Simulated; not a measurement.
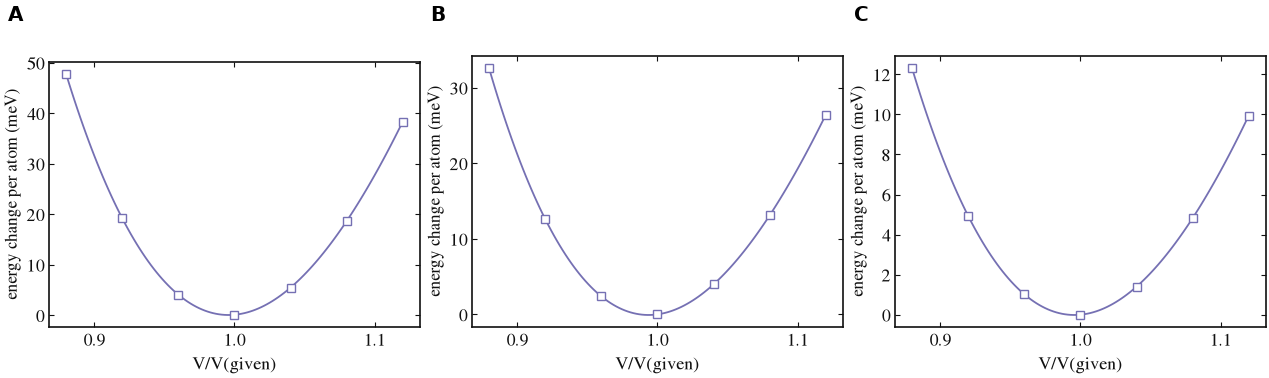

Each panel shows the energy change per atom against V/V(given) for one of these solids: Li, Pm-3m (No. 221), 20.3 Å³/atom; Lu, Pm-3m (No. 221), 34.3 Å³/atom; Yb, Im-3m (No. 229), 36.4 Å³/atom.

How it was computed, with an electronic-structure code: plane-wave DFT, scalar-relativistic PAW made under PBE with cores redone for the functional, no dispersion; the given relaxed cell is scaled uniformly, energy at zero smearing counts from the unscaled cell, pressure at the given Fermi-Dirac smearing is positive in compression. Level: BLYP, no spin polarisation.

Question: Which panel belongs to which solid?

Answer: A is Lu (energy change per atom from 0.00 meV to 47.74 meV, V0 34.15 Å³/atom, B0 27.6 GPa); B is Yb (energy change per atom from 0.00 meV to 32.57 meV, V0 36.13 Å³/atom, B0 17.9 GPa); C is Li (energy change per atom from 0.00 meV to 12.30 meV, V0 20.17 Å³/atom, B0 12.1 GPa).

Run times: 21 timed runs behind this (BLYP equation of state) took 0.3 to 2.2 s of wall time each (median 0.97 s), on 2 threads of Arm Neoverse V1 (where recorded). Some hosts were shared with other jobs. The program was a development build.
